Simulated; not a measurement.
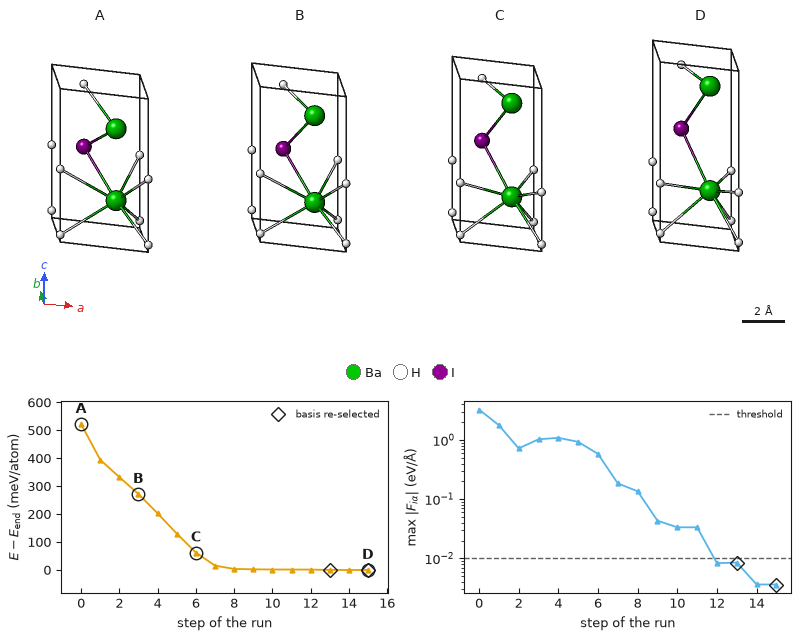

Frames of a relaxation of crystalline Ba2H3I (built on the Lu2Ga3Cu-156 type type), marked on the history of the run. The picture is a ball-and-stick view of the cell of the calculation, seen from a free direction.

Method: DFT, PBEsol, plane waves, PAW. Settings: plane-wave cutoff 420 eV; k-point mesh 6 × 6 × 4; occupations fermi dirac; smearing width 0.03 eV; no spin polarisation; cell and atoms relaxed; force threshold 0.01 eV/Å; at most 120 steps.

### What happens along the run?

The largest move relative to the cell is that of an H atom, 1.34 Å along −c. By element the largest moves are H 1.34 Å, Ba 1.15 Å, I 0.25 Å. Cell: a = b 4.680 → 4.170 Å (−10.9 %), c 7.629 → 8.958 Å (+17.4 %). Volume −6.8 %. Near-neighbour distances that change, for instance: Ba–Ba 3.575 → 5.194 Å, Ba–H 3.158 → 2.443 Å, Ba–H 3.169 → 2.473 Å, Ba–H 3.624 → 2.940 Å. New bonds form, among them: Ba–H (3.62 → 2.94 Å). Bond angles that change, for instance: Ba–I–Ba 66.4° → 94.3°, I–Ba–I 99.3° → 71.8°, Ba–I–Ba 99.3° → 71.8°. The space group stays P3m1 (No. 156). After 13 accepted moves (15 points after the start) the energy has fallen by 523 meV per atom. The largest force component goes from 3.3 to 0.0036 eV/Å. Pressure: 2.37 GPa at the start and 0.02 GPa at the end. At 2 points the geometry stayed and the basis and grid were re-selected for the new cell (energy shift of 1.3 meV per atom at most each time). The run took 21 s on 2 threads of AMD EPYC 9R45 96-Core Processor (Zen 5) (shared host), peak memory 0.48 GiB. From step 0 to 3: a Ba atom moves most (0.58 Å), volume −3.8 %, energy −251 meV per atom. From step 3 to 6: an H atom moves most (0.62 Å), volume −5.8 %, energy −209 meV per atom. From step 6 to 15: an H atom moves most (0.34 Å), volume +2.8 %, energy −62.6 meV per atom.

```tsv
step	E − E(0), meV/atom	largest force component, eV/Å	pressure, GPa	volume, Å³/atom	note
0	0.00	3.2821	2.37	24.118	
1	-127.86	1.7825	-0.38	24.394	
2	-189.85	0.7228	-1.25	23.860	
3	-250.61	1.0301	-1.30	23.209	
4	-319.74	1.0907	-1.11	22.746	
5	-392.22	0.9325	-0.65	22.250	
6	-459.92	0.5833	-0.01	21.867	
7	-506.93	0.1851	0.88	21.427	
8	-518.82	0.1364	0.31	21.721	
9	-520.17	0.0434	0.30	21.898	
10	-520.80	0.0335	0.06	22.195	
11	-520.96	0.0335	-0.10	22.470	
12	-521.11	0.0083	-0.03	22.403	
13	-522.45	0.0085	0.04	22.403	same geometry, new basis
14	-522.53	0.0036	0.02	22.480	
15	-522.54	0.0036	0.02	22.480	same geometry, new basis
```
